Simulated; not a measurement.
**Al2O3: a changed input and its effect**

System: Al2O3 (disordered cell, 20 atoms in the cell).
Method of run A: DFT PBE, scalar-relativistic, plane waves, PAW, no spin polarisation.

Text and figures count atoms from 1; the logs count them from 0 in places.

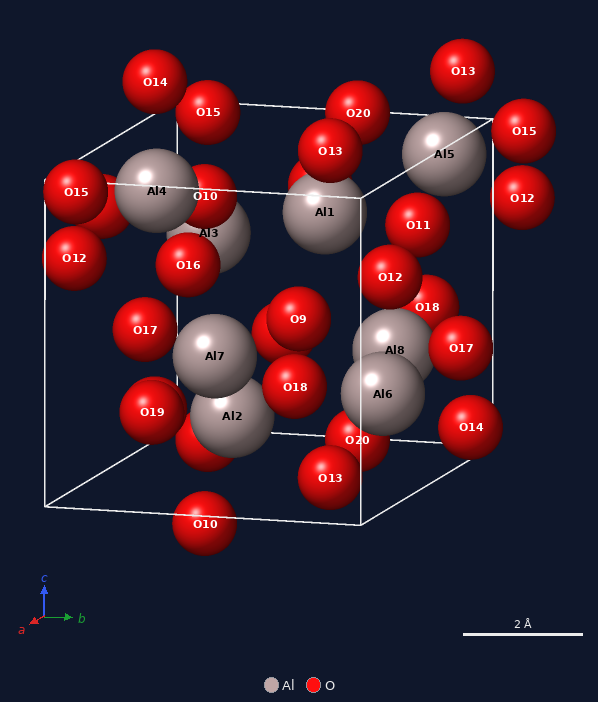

The input geometry (spheres-only view of the cell of the calculation, seen slightly off an axis; bonded neighbours outside the cell are drawn too; atoms are numbered from 1 in the order of the input). An atom can appear more than once, as a periodic image.

## The input, run A
```yaml
crystal:
  lattice:
    - [5.710452, 0.013729, -0.002166]
    - [0.013729, 5.809004, 0.139075]
    - [-0.002166, 0.139075, 5.707601]
  atoms:
    - { symbol: Al, position: [0.5692086036, 0.7060641231, 0.8361224659] }
    - { symbol: Al, position: [0.3449290228, 0.3191640596, 0.1372981075] }
    - { symbol: Al, position: [0.3113413454, 0.2297998894, 0.6838530124] }
    - { symbol: Al, position: [0.8736897855, 0.3011672399, 0.9526307672] }
    - { symbol: Al, position: [0.0504928225, 0.8666875074, 0.8968840822] }
    - { symbol: Al, position: [0.7399753157, 0.9616529784, 0.3372714575] }
    - { symbol: Al, position: [0.9531603369, 0.5185617, 0.4786066079] }
    - { symbol: Al, position: [0.2887113524, 0.8093002963, 0.3523873501] }
    - { symbol: O, position: [0.6050937759, 0.6385171822, 0.515111785] }
    - { symbol: O, position: [0.5726062112, 0.327040725, 0.8635490176] }
    - { symbol: O, position: [0.3694097153, 0.9161495016, 0.7605254979] }
    - { symbol: O, position: [0.8500432862, 0.0301835679, 0.7245960031] }
    - { symbol: O, position: [0.7410912924, 0.7949678879, 0.07149137] }
    - { symbol: O, position: [0.8164268853, 0.2711083372, 0.2705784076] }
    - { symbol: O, position: [0.1480749139, 0.1591770564, 0.0077695849] }
    - { symbol: O, position: [0.1020925346, 0.4959000274, 0.7926760438] }
    - { symbol: O, position: [0.43686174, 0.08112132, 0.409788352] }
    - { symbol: O, position: [0.9976516217, 0.789704073, 0.4120895883] }
    - { symbol: O, position: [0.2010374458, 0.4228525357, 0.361560743] }
    - { symbol: O, position: [0.3598114991, 0.7218033483, 0.0903315134] }
basis:
  ecutwfc: 420
kpoints:
  mp_grid: { grid: [4, 3, 4] }
hamiltonian:
  xc: pbe
scf:
  occupations: { method: fermi_dirac, width: 0.3102 }
output:
  forces: true
  stress: true
  eigenvalues: true
  populations: true
```

Launched with:
```bash
dft run input.yaml --threads 2 --pin off --max-ram 5120MiB --backend cpu --events-out ev --progress --plain --runs-dir out
```

Hardware: 2 threads of AMD EPYC (Zen 3), 189 GiB of memory available, shared host.

## Output, shortened to warnings, some set-up lines, iterations and results (run A)
```
Basis set: ecut = 420 eV, 3721 PW (Γ), exchange–correlation on 80×80×80 points (8 copies of the dense FFT grid, shifted against one another)
Symmetry: 1 space group operations
k-points: 26 of 48 (time reversal used)
Initial density: superposition of atomic densities (neutral atoms: chi_scale 0, normalization atom), corrected by the library's trained network
[...]
SCF iter   1: F=—  HF=-11124.980549 eV  |F-HF|=—  |Δ(HF+E_count)|=         —  Δρ=4.25e-3  dr2=3.38e-2  ethr=1.77e-3  ⟨swp⟩=7.2  Hψ=9161  notcnv=0
SCF iter   2: F=—  HF=-11124.977637 eV  |F-HF|=—  |Δ(HF+E_count)|=   2.91e-3  Δρ=2.13e-3  dr2=1.04e-2  ethr=3.52e-5  ⟨swp⟩=1.9  Hψ=2957  notcnv=0
SCF iter   3: F=—  HF=-11124.976978 eV  |F-HF|=—  |Δ(HF+E_count)|=   6.59e-4  Δρ=3.66e-4  dr2=4.53e-4  ethr=1.09e-5  ⟨swp⟩=2.6  Hψ=2879  notcnv=0
SCF iter   4: F=—  HF=-11124.976892 eV  |F-HF|=—  |Δ(HF+E_count)|=   8.55e-5  Δρ=1.07e-4  dr2=2.55e-5  ethr=4.71e-7  ⟨swp⟩=2.8  Hψ=2932  notcnv=0
SCF iter   5: F=—  HF=-11124.976682 eV  |F-HF|=—  |Δ(HF+E_count)|=   2.10e-4  Δρ=3.12e-5  dr2=1.61e-6  ethr=2.66e-8  ⟨swp⟩=2.0  Hψ=2901  notcnv=0
SCF iter   6: F=—  HF=-11124.976682 eV  |F-HF|=—  |Δ(HF+E_count)|=   2.10e-7  Δρ=7.58e-6  dr2=1.04e-7  ethr=1.68e-9  ⟨swp⟩=2.0  Hψ=2752  notcnv=0
SCF iter   7: F=-11124.976682 eV  HF=-11124.976682 eV  |F-HF|=7.84e-10  |Δ(HF+E_count)|=   2.03e-8  Δρ=1.51e-6  dr2=4.63e-9  ethr=1.04e-10  ⟨swp⟩=11.5  Hψ=7878  notcnv=0
SCF 1 converged in 7 iterations: F = -11124.976682 eV  dr2 = 4.63e-9
SCF converged after 7 iterations
Free energy (F): -11124.976682 eV
Harris-Foulkes:  -11124.976682 eV  (|F-HF|=7.84e-10)
Internal energy: -11124.886718 eV  (E = F + TS)
E sigma→0 (E₀):  -11124.931700 eV
Entropy (-TS):   -0.089964 eV (-4.498 meV/atom)
Fermi energy:    9.611242 eV
--- Per-component energies (eV) ---
  E_band       = 49.885849
  E_kinetic    = 2353.639574
  E_local      = -4396.311385  (includes V_loc(G=0)·N_el)
  E_nonlocal   = 652.696790
  E_hartree    = 1645.718342
  E_xc         = -1221.652342
  E_vxc        = -1386.452406  (∫ρ·V_xc dr)
  E_paw        = -5642.099580  (= ΣΔE_a)
  E_vpaw       = -465.152716  (= ΣTr[D̂ρ^β])
  E_aug_tail   = 0.029890  (compensation charges beyond the density's cutoff)
  E_ewald      = -4516.908006
  E_smearing   = -0.089964  (= −TS)
  E_closure    = -0.000000  (closes the sum)
  Σ components = -11124.976682   (vs F -11124.976682, Δ=0.00e0)
--- Forces (eV/Å), atoms counted from 1 ---
  atom   1  Al    -1.00769516     0.60296712    -0.56428271
  atom   2  Al     4.28508644     0.96109779     1.29822057
  atom   3  Al     1.52446082    -1.25663514    -1.19014993
  atom   4  Al    -0.41612570    -1.62345129    -0.02364025
  atom   5  Al     2.12815008    -0.94722828     0.17400093
  atom   6  Al    -0.07534910     0.38329645     2.30120720
  atom   7  Al    -4.95424166    -3.70150128     0.33798024
  atom   8  Al     2.67842640    -0.23553822     3.03217273
  atom   9  O      1.15889509     0.55942125     1.17041853
  atom  10  O     -2.51937882     2.33971951     1.45175162
  atom  11  O     -4.03236061     1.83873608    -2.01023711
  atom  12  O      0.96900892     1.56059743    -0.73504761
  atom  13  O      3.94426460    -0.02105046    -0.61497796
  atom  14  O     -0.74844915     0.11397285    -0.82127350
  atom  15  O     -0.53781004    -2.87237291    -0.68874486
  atom  16  O     -2.84692726     0.69558241    -1.36915701
  atom  17  O      0.23261271     0.33213869    -3.76450039
  atom  18  O      1.13086301     4.16051360    -0.78791225
  atom  19  O      1.29893495     0.15616482     3.40313577
  atom  20  O     -2.21228727    -3.04641404    -0.59896634
  max |Σ_I F_I| component: 7.83e-5 eV/Å
--- Stress (GPa, compression-positive) ---
       12.926763       0.854988      -4.455297
        0.854985       6.171381      -8.717364
       -4.455291      -8.717372      13.898319
  P = ⅓ Tr σ = 10.9988 GPa (109.988 kbar)
--- Löwdin populations: 20 sites ---
  site symbol       q [e]
     0     Al      1.7387
     1     Al      1.6423
     2     Al      1.6838
     3     Al      1.7490
     4     Al      1.7862
     5     Al      1.7155
     6     Al      1.6961
     7     Al      1.6819
     8      O      6.7517
     9      O      6.7433
    10      O      6.8124
[...]
```

The input of run B differs as follows (lines with − go, lines with + come):
```diff
+  max_iter: 75
-  populations: true
+magnetization:
+  spin_polarized: true
+  initial_magnetization: 1
```

Predict how the results change.

The energy is the same within 0.01 meV per atom. With spin allowed, the absolute moment of the cell comes to 0.00 μB. The SCF takes 15 iterations against 7. On the same kind of shared host run B took about 2.8 times as long. The two runs start from different initial densities, which also moves the count.

## Output, shortened to warnings, some set-up lines, iterations and results (run B)
```
WARN: the starting moments were not kept: the SCF closed with an absolute magnetisation of 1.4e-5 μB, where they sum to 1 μB in size (20 sites). That is at most 0.1 of that sum. Measured as dr2_m measures the in/out step, that magnetisation stands 1.2e-11 eV from none, at or under the dr2_threshold of 1.0e-7 eV: it is no larger than a step whose dr2_m would equal this threshold. The system may …
Basis set: ecut = 420 eV, 3721 PW (Γ), exchange–correlation on 80×80×80 points (8 copies of the dense FFT grid, shifted against one another)
Symmetry: 1 space group operations
k-points: 26 of 48 (time reversal used)
Initial density: superposition of atomic densities (chi_scale 0.1, normalization cell, long waves kept (reshape's long-wave potential 0.07 eV rms))
[...]
SCF iter   1: F=—  HF=-11133.784737 eV  |F-HF|=—  |Δ(HF+E_count)|=         —  Δρ=6.63e-2 (↑6.63e-2 ↓6.53e-2)  dr2=3.37e1  dr2_m=3.32e-2  M=1.000 μB ∫|m|=1.000 μB  β_m=1.00  …
SCF iter   2: F=—  HF=-11128.665270 eV  |F-HF|=—  |Δ(HF+E_count)|=         —  Δρ=4.06e-2 (↑3.53e-2 ↓4.06e-2)  dr2=1.30e1  dr2_m=5.66e-2  M=0.002 μB ∫|m|=0.114 μB  β_m=0.30  …
SCF iter   3: F=—  HF=-11126.005097 eV  |F-HF|=—  |Δ(HF+E_count)|=    2.66e0  Δρ=2.32e-2 (↑2.18e-2 ↓2.32e-2)  dr2=4.06e0  dr2_m=2.92e-2  M=0.004 μB ∫|m|=0.091 μB  β_m=0.30  …
SCF iter   4: F=—  HF=-11125.084152 eV  |F-HF|=—  |Δ(HF+E_count)|=   9.21e-1  Δρ=1.47e-2 (↑1.47e-2 ↓1.26e-2)  dr2=6.89e-1  dr2_m=1.51e-2  M=0.008 μB ∫|m|=0.075 μB  β_m=0.30  …
SCF iter   5: F=—  HF=-11124.965295 eV  |F-HF|=—  |Δ(HF+E_count)|=   1.19e-1  Δρ=3.36e-3 (↑2.57e-3 ↓3.36e-3)  dr2=2.82e-2  dr2_m=7.87e-3  M=0.006 μB ∫|m|=0.058 μB  β_m=0.30  …
[... 6 lines ...]
SCF iter  12: F=—  HF=-11124.976682 eV  |F-HF|=—  |Δ(HF+E_count)|=   1.64e-6  Δρ=1.15e-5 (↑1.13e-5 ↓1.15e-5)  dr2=4.27e-7  dr2_m=1.19e-7  M=0.000 μB ∫|m|=0.001 μB  β_m=0.84  …
SCF iter  13: F=—  HF=-11124.976682 eV  |F-HF|=—  |Δ(HF+E_count)|=   3.66e-7  Δρ=7.19e-6 (↑7.19e-6 ↓6.70e-6)  dr2=2.71e-7  dr2_m=7.60e-9  M=0.000 μB ∫|m|=0.000 μB  β_m=0.67  …
SCF iter  14: F=—  HF=-11124.976682 eV  |F-HF|=—  |Δ(HF+E_count)|=   3.10e-8  Δρ=1.02e-6 (↑1.02e-6 ↓9.06e-7)  dr2=4.89e-9  dr2_m=2.26e-10  M=-0.000 μB ∫|m|=0.000 μB  β_m=0.72 …
SCF iter  15: F=-11124.976682 eV  HF=-11124.976682 eV  |F-HF|=7.28e-11  |Δ(HF+E_count)|=   1.13e-9  Δρ=5.04e-7 (↑4.24e-7 ↓5.04e-7)  dr2=9.77e-10  dr2_m=7.49e-11  M=-0.000 μB …
SCF 1 converged in 15 iterations: F = -11124.976682 eV  dr2 = 9.77e-10
WARN: the starting moments were not kept: the SCF closed with an absolute magnetisation of 1.4e-5 μB, where they sum to 1 μB in size (20 sites). That is at most 0.1 of that sum. Measured as dr2_m measures the in/out step, that magnetisation stands 1.2e-11 eV from none, at or under the dr2_threshold …
SCF converged after 15 iterations
Magnetization: -0.0000 μB (48.0000 up, 48.0000 down)
Absolute magnetization: 0.0000 μB (∫|ρ↑−ρ↓|, with the PAW one-centre terms)
Spin contamination: 0.0000 ħ² per cell (⟨S²⟩ above its minimum at these occupations)
[...]
```

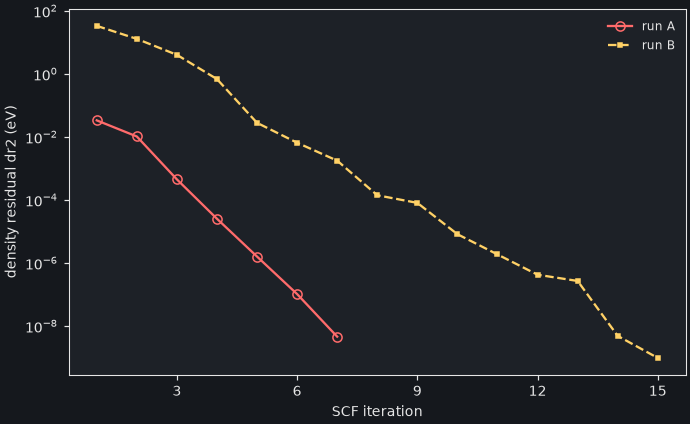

Convergence of the two runs: density residual dr2 against the SCF iteration. Run A takes 7 iterations in all, and run B takes 15.

## The two runs side by side

| quantity | run A | run B |
| --- | --- | --- |
| outcome | converged | converged |
| free energy per atom (eV) | −556.2488 | −556.2488 |
| energy per atom, smearing taken to zero (eV) | −556.2466 | −556.2466 |
| gap on the mesh (eV) | 1.44 | 1.44 |
| largest force (eV/Å) | 6.194 | 6.194 |
| SCF iterations | 7 | 15 |
| irreducible k-points | 26 | 26 |
| plane waves at Γ | 3721 | 3721 |
| net moment of the cell (μB) | – | 0.00 |
| absolute moment of the cell (μB) | – | 0.00 |
| wall time (shared host) | 66 s | 3.1 min |

For run B: A setting was made wrong on purpose: a spin that needn't suit the system (`magnetization`). It hardly changed the energy here: the run converged to that of the sound run within 1 meV per atom. Warnings: starting moments were lost or changed.
